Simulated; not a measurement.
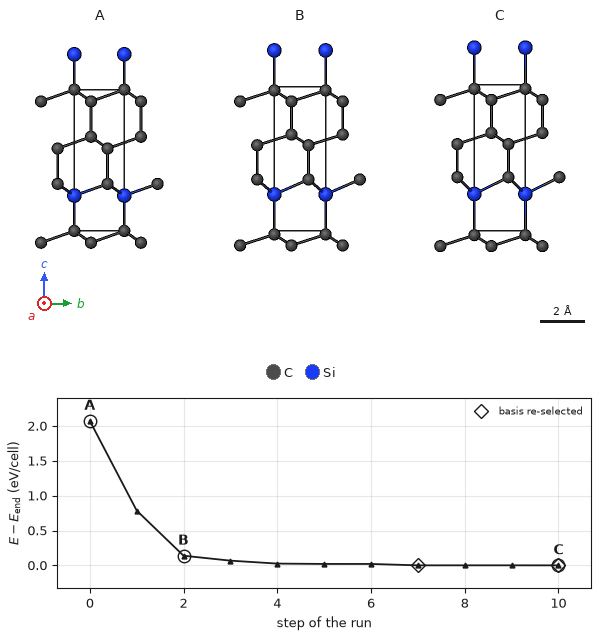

Frames of a relaxation of solid SiC₅ (a generated structure, set up in P3m1), marked on the history of the run. The picture is a ball-and-stick view of the cell of the calculation, seen along the a axis.

The calculation used DFT, PBE, plane waves, PAW. Settings: plane-wave cutoff 420 eV; k-point mesh 12 × 12 × 4; occupations fermi dirac; smearing width 0.02 eV; no spin polarisation; cell and atoms relaxed; force threshold 0.005 eV/Å.

What happens along the run?

A C atom moves most relative to the cell: 0.23 Å along +c. By element the largest moves are C 0.23 Å, Si 0.02 Å. The drawn cell changes as follows: a = b 2.673 → 2.731 Å (+2.2 %), c 6.547 → 6.779 Å (+3.5 %); the volume changes by +8.1 %. Among the contacts that change: C–Si 1.637 → 1.909 Å, C–Si 1.637 → 1.757 Å, C–C 1.637 → 1.535 Å, C–C 1.637 → 1.657 Å. Bond angles that change, for instance: C–Si–C 109.5° → 102.0°, Si–C–Si 109.5° → 102.0°, C–Si–C 109.5° → 116.2°. The space group stays P3m1 (No. 156). After 8 accepted moves (10 points after the start) the energy has fallen by 2.073 eV per cell of the calculation. Largest force component: 9 eV/Å at the start, 0.00036 eV/Å at the end. Pressure: 42.80 GPa at the start and 0.00 GPa at the end. At 2 points the geometry stayed and the basis and grid were re-selected for the new cell (energy shift of 20.0 meV per cell of the calculation at most each time). Cost: 13 s on 4 threads of Arm Neoverse V2, with other jobs on the host, peak memory 0.39 GiB. Energy changes below include the shifts from bases selected anew. From step 0 to 2: C atoms move most (0.16 Å), volume +7.5 %, energy −1.935 eV per cell of the calculation. From step 2 to 10: a C atom moves most (0.07 Å), volume +0.6 %, energy −0.138 eV per cell of the calculation.

```csv
step,"E − E(0), meV/atom","largest force component, eV/Å","pressure, GPa","volume, Å³/atom",note
0,0.00,9.0389,42.80,6.750,
1,-214.46,4.3663,21.45,6.956,
2,-322.46,2.2911,3.12,7.257,
3,-334.25,1.4373,1.23,7.222,
4,-341.27,0.3847,0.00,7.295,
5,-342.11,0.0062,-0.14,7.286,
6,-342.13,0.0024,0.03,7.282,
7,-345.47,0.0054,0.65,7.282,"same geometry, new basis"
8,-345.43,0.0052,-0.01,7.298,
9,-345.43,0.0004,0.00,7.298,
10,-345.48,0.0004,0.00,7.298,"same geometry, new basis"
```
